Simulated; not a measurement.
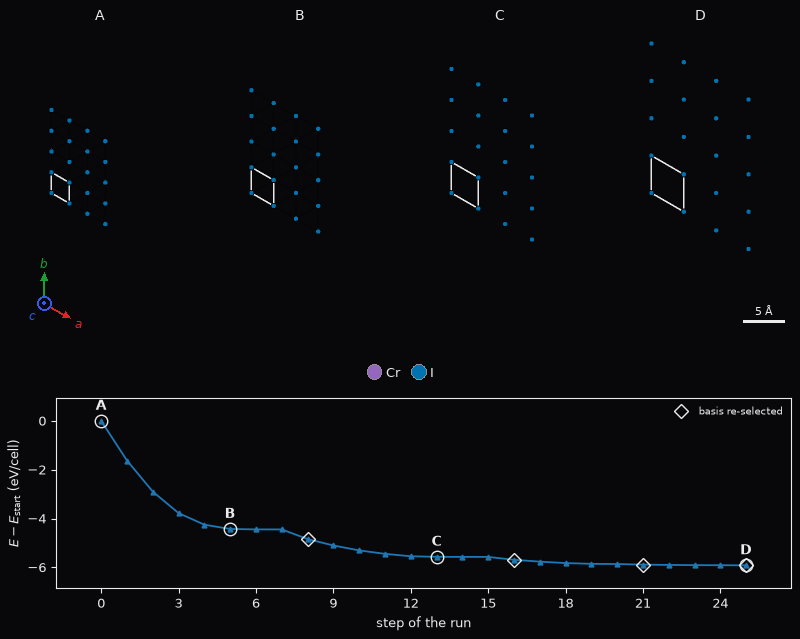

Frames of a relaxation of crystalline CrI (a generated structure, set up in P6/mmm) (coarse preliminary run), marked on the history of the run. A ball-and-stick model of the cell of the calculation, repeated 3 × 4 × 1 with one cell outlined, seen along the c axis.

The calculation used DFT PBE, scalar-relativistic, plane waves, PAW.

Input
```yaml
crystal:
  lattice:
    - [2.52953024, 0.0, 0.0]
    - [-1.26476512, 2.19063745, 0.0]
    - [0.0, 0.0, 6.43933991]
  atoms:
    - { symbol: Cr, position: [0.0, 0.0, 0.5], spin: 3.0 }
    - { symbol: I, position: [0.0, 0.0, 0.0] }
basis:
  ecutwfc: 420
kpoints:
  mp_grid: { grid: [9, 9, 4] }
hamiltonian:
  xc: pbe
scf:
  occupations: { method: gaussian, width: 0.1 }
  lower_state_search: "off"
output:
  forces: true
  stress: true
  eigenvalues: true
  populations: true
magnetization:
  spin_polarized: true
relax:
  adjacent_minimum: "off"
  f_tol: 0.04
  max_steps: 70
  cell: { stress_tol: 0.4 }
```

Launched with:
```bash
dft run input.yaml --threads 1 --pin off --max-ram 2048MiB --backend cpu --events-out ev --progress --plain --runs-dir out
```

### Describe the path.

The energy falls by 5.919 eV per cell of the calculation in 21 accepted moves (25 points after the start). All forces vanish by symmetry, so only the cell relaxes. Pressure: 63.65 GPa at the start and 0.11 GPa at the end. The SCF was repeated 4 times at an unchanged geometry on a basis and grid sized afresh for the cell, which shifted the energy by 0.393 eV per cell of the calculation at most. No atom moves by more than 0.005 Å relative to the cell. The drawn cell changes as follows: a = b 2.530 → 4.559 Å (+80.2 %), c 6.439 → 5.279 Å (−18.0 %); the volume changes by +166.3 %. Near-neighbour distances that change, for instance: I2–I2 2.530 → 4.559 Å, Cr1–Cr1 2.530 → 4.559 Å, Cr1–I2 3.220 → 2.639 Å. The space group stays P6/mmm (No. 191). The run may lie on a higher electronic state than the lowest, so the end point isn't shown to be the ground-state structure. Cost: 92 s on 1 thread of Intel(R) Xeon(R) 6975P-C (Granite Rapids), with other jobs on the host, peak memory 0.5 GiB. Energy changes below include the shifts from bases selected anew. From step 0 to 5: volume +40.3 %, energy −4.429 eV per cell of the calculation. From step 5 to 13: volume +31.6 %, energy −1.140 eV per cell of the calculation. From step 13 to 25: volume +44.2 %, energy −0.349 eV per cell of the calculation.

```csv
step,"E − E(0), meV/atom","pressure, GPa","volume, Å³/atom",note
0,0.00,63.65,17.841,
1,-812.27,33.49,19.570,
2,-1448.46,31.00,20.939,
3,-1889.02,16.80,22.869,
4,-2126.43,6.73,24.479,
5,-2214.58,-0.23,25.039,
6,-2223.10,0.97,24.010,
7,-2223.69,-0.03,24.192,
8,-2419.94,9.74,24.192,"same geometry, new basis"
9,-2552.46,7.84,25.152,
10,-2652.78,4.13,27.453,
11,-2723.70,3.34,28.913,
12,-2773.27,1.94,30.727,
13,-2784.68,-0.93,32.944,
14,-2786.04,0.42,32.172,
15,-2786.55,0.01,32.357,
16,-2845.28,2.75,32.357,"same geometry, new basis"
17,-2883.44,1.98,34.219,
18,-2912.54,1.13,36.470,
19,-2928.55,0.48,38.751,
20,-2932.25,-0.07,40.738,
21,-2944.49,0.50,40.738,"same geometry, new basis"
22,-2950.78,0.35,42.556,
23,-2955.41,0.13,45.053,
24,-2956.41,0.00,47.518,
25,-2959.39,0.11,47.518,"same geometry, new basis"
```
